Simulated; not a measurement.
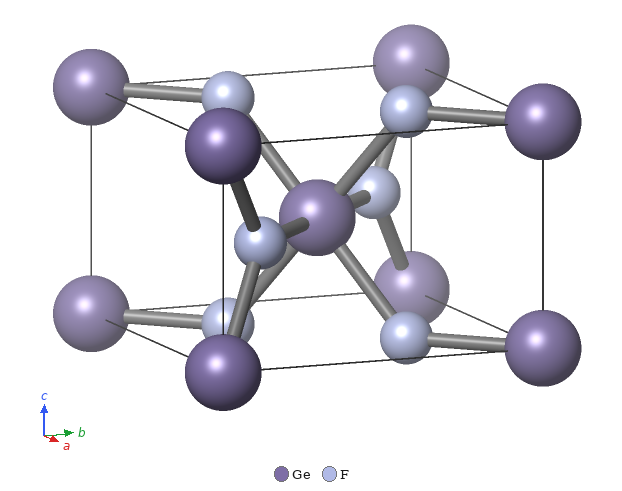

The figure gives a ball-and-stick picture of the atoms, viewed slightly off an axis. The conventional unit cell is drawn as a box. Cell: a = 4.79 Å, b = 4.79 Å, c = 3.19 Å, α = 90.00°, β = 90.00°, γ = 90.00°.

Provenance: a generated cell, made by putting these elements into a known structure type (the compound may or may not exist in this form); not relaxed. An electronic-structure calculation with the program was run on it.

> Describe the arrangement of the atoms.

It has the composition GeF₂. It belongs to space group P4_2/mnm (No. 136) and has a primitive tetragonal lattice. Its structure type: rutile. Cell content: 2 Ge, 4 F, that is 2 formula units. Ge bonds to six F in a distorted octahedral arrangement at about 2.0 Å. Each F has three Ge at about 2.0 Å. The bonds build a three-dimensional framework.

Theory: DFT, PAW plane waves, LDA, spin-orbit. Numerical settings: E_cut = 420 eV, a 4×4×6 mesh of k-points, Gaussian smearing of 0.033 eV, no moments seeded, so the run stays non-magnetic, spinor wavefunctions.

> Metal or not?

A semiconductor at this level, with a gap of 1.84 eV on the k-mesh.

> What does a Bader analysis give?

Ge +1.56 e; F -0.78 e.

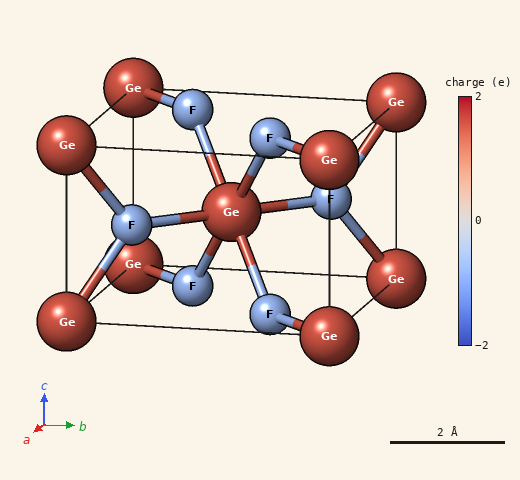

The atoms coloured by those charges. The run's cell of 6 atoms is drawn.

> Is the structure in equilibrium?

No. The largest force is 0.41 eV/Å, on F. The pressure is 27.6 GPa, so the cell would expand.

Cost: the run behind this (6 atoms in its input) took 69 s of wall time on 2 threads of Arm Neoverse V1, with a peak memory of 0.74 GiB. Launch command: `dft run input.yaml --threads 2 --pin off --max-ram 5120MiB --backend cpu --events-out ev --progress --plain --runs-dir out`. The host was shared, so the time is rough. The program was a development build.
